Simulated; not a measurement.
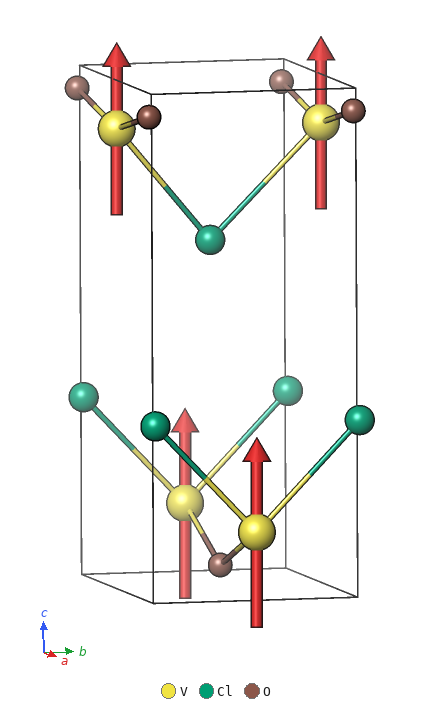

Structure drawing (ball-and-stick), viewed slightly off an axis. The lines enclose the simulation cell; boundary atoms appear with their images. Arrows are the site magnetic moments above 0.25 μB (those induced on non-metal atoms are left out); longer means larger, and red and blue are up and down (without spin-orbit coupling the axis itself is arbitrary).

This is the lowest state found for VClO. The calculation used an electronic-structure code, DFT, PAW plane waves, r2SCAN, with plane-wave cutoff 500 eV, Brillouin-zone sampling on a 5×6×3 mesh, Fermi-Dirac smearing of 0.1 eV, collinear spins.

Describe the spin arrangement.

Ferromagnetic (within this cell). Site moments: 2 V +1.3 to +1.7 μB. The net spin moment of the whole cell is 4.0 μB, including what lies between the atoms and on sites without an arrow.

Shown is a known structure type with the cell strained and the atoms shaken on purpose, as it stood before any relaxation. An electronic-structure calculation with the program was run on it.

At this level of theory the cell isn't at rest (force components up to 2.0 eV/Å), so its distances can differ from those at equilibrium, the more so the softer the solid, and its magnetic state may change on relaxation.

The run behind this (6 atoms in its input) took 2.7 min of wall time on one thread (processor not recorded). The program was a development build.
